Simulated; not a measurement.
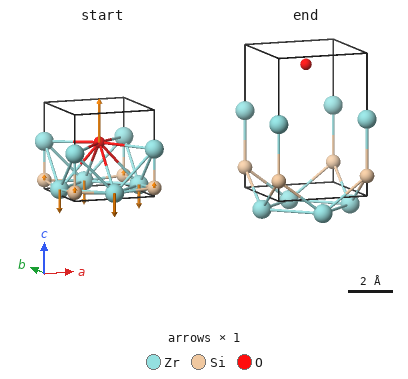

The structure of crystalline Zr3SiO (a generated structure, set up in P4mm) (coarse preliminary run) before (left) and after (right) a relaxation, at one scale. The orange arrows give the displacements (the part carried along by the change of the cell is left out), at their true length.

The picture is a ball-and-stick view of the cell of the calculation, seen slightly off an axis.

The calculation used an electronic-structure code, DFT PBE, scalar-relativistic, plane waves, PAW. Settings: plane-wave cutoff 420 eV; k-point mesh 4 × 4 × 4; occupations gaussian; smearing width 0.1 eV; no spin polarisation; cell and atoms relaxed; force threshold 0.04 eV/Å; at most 70 steps.

Summarise the run.

Answer. The atom that moves furthest relative to the cell is the O atom (2.06 Å along +c). Largest moves by element: O 2.06 Å, Zr 1.13 Å, Si 0.27 Å. The volume changes by +103.7 %, with a = b 3.930 → 4.363 Å (+11.0 %), c 4.041 → 6.679 Å (+65.3 %). Among the contacts that change: O–Zr 2.872 → 7.002 Å, Zr–Zr 2.775 → 4.813 Å, Si–Zr 2.227 → 4.027 Å, O–Zr 2.782 → 3.886 Å. Near contacts open: Si–Zr (2.23 → 4.03 Å), Zr–Zr (2.77 → 4.81 Å). Among the angles between lasting bonds that change: Zr–O–Zr 90.5° → 178.7°, Zr–Si–Zr 171.6° → 106.2°, Zr–Si–Zr 94.2° → 126.9°. The space group stays P4mm (No. 99). The energy falls by 4586 meV per atom in 20 accepted moves (24 points after the start). Largest force component: 16 eV/Å at the start, 0.0075 eV/Å at the end. Pressure: 148.06 GPa at the start and −0.04 GPa at the end. The line search rejected the trial step at point 18 of the run, counted from 0. At 3 points the geometry stayed and the basis and grid were re-selected for the new cell (energy shift of 184 meV per atom at most each time). Cost: 2.3 min on 1 thread of Arm Neoverse V1, on a shared host, peak memory 0.37 GiB.

Limits of the set-up: the k-point mesh may be coarse for a cell with partly filled bands.
